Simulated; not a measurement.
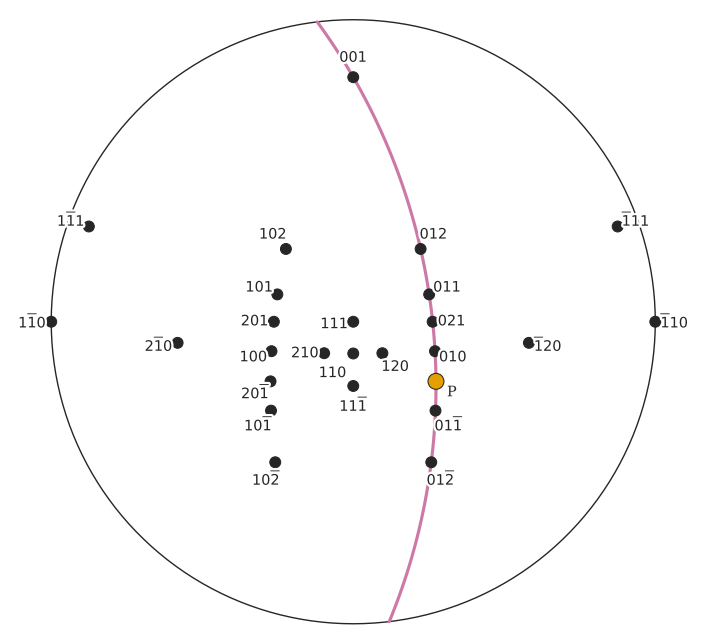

Crystal: GaN, the input geometry of an electronic-structure calculation (not necessarily at equilibrium); the starting structure was generated, so it need not be a known form of this composition. Stereographic projection of plane normals (upper hemisphere) centred on (1 1 1). The drawing is computed from the coordinates (standard cell, symmetry found to 0.002 Å).

a = 3.164 Å, b = 3.164 Å, c = 7.439 Å, α = 90.00°, β = 90.00°, γ = 120.00°.

Question: Index the pole marked P.

Answer: P is (0 2 −1), in four indices (0 2 −2 −1), 37.3° from the centre.

Question: Which zone does the coloured great circle trace?

Answer: The zone [1 0 0]: its poles satisfy h = 0.

Question: What is the angle between the normals of (1 0 1) and (0 2 1), and what are their d_hkl = 1/|g|?

Answer: 58.4°; d = 2.571 Å and 1.347 Å.

Cost: the PBE single point behind this (6 atoms in its input) took 2 min (wall time) on one thread of Arm Neoverse V1, with a peak memory of 0.47 GiB. The host was shared, and the program was a development build.
